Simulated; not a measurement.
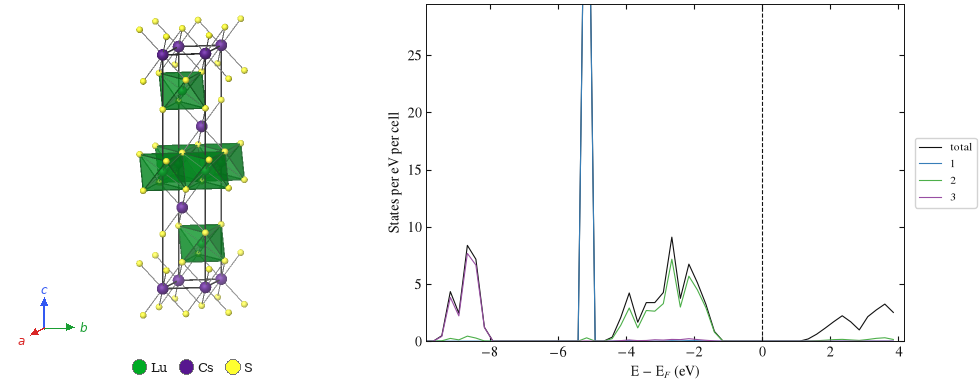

Density of states, beside the structure. Energies are counted from the Fermi level. The partial curves are projected on Löwdin-orthogonalised atomic shells.

Structure: CsLuS2, space group R-3m (No. 166), 4 atoms in the cell, a structure borrowed from another compound.

Method: DFT with r2SCAN, PAW plane waves, no spin polarisation, 7×7×7 k mesh, 500 eV cutoff, Fermi-Dirac smearing of 0.1 eV.

> Assign each number in the legend. The candidates: Cs 5p, Lu 4f, S 3p.

1 is Lu 4f; 2 is S 3p; 3 is Cs 5p.

> Is there a gap at the Fermi level, and how wide?

There is a gap; over the k points computed it is 2.35 eV.

The structure was built from a prototype or by substitution, so it need not be a known phase. The atoms aren't at rest in this cell (largest force 1.5 eV/Å), so the relaxed material can differ. Spin-orbit coupling is left out, which matters for Lu.

Timing: the run behind this (4 atoms in its input) took 48 s of wall time on one thread (processor not recorded). The program was a development build.
